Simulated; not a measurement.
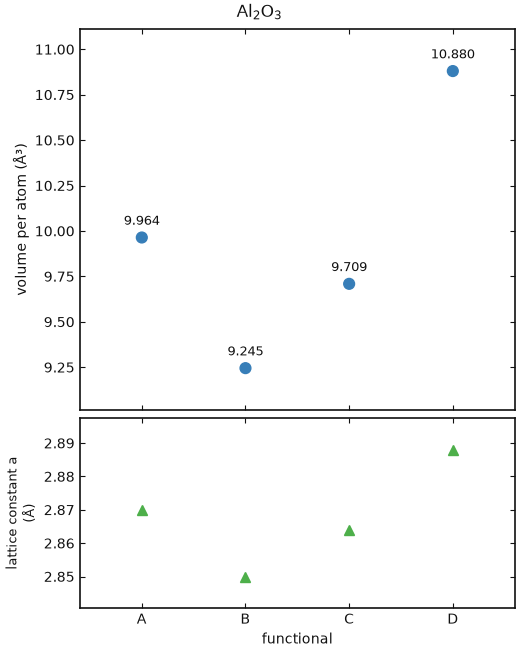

The figure shows the volume per atom by functional, with the lattice constant a below, for Al₂O₃. The labels are replaced by letters. In alphabetical order the cases are: LDA; PBE; PBEsol; r2SCAN.

Method: relaxed lattice of one prototype by several density functionals, zero stress, symmetry kept, spin-unpolarised plane waves.

prototype A-type La2O3; atoms in cell 5; periodic directions 3.

### Which letter stands for which functional?

A: PBEsol (10.0 Å³); B: LDA (9.2 Å³); C: r2SCAN (9.7 Å³); D: PBE (10.9 Å³).

Cost: 4 timed runs behind this (inputs of 5 atoms) needed 16 to 50 s of wall time each, on 2 threads of AMD EPYC 7R13 (Zen 3). The hosts were shared with other jobs. The program was a development build.
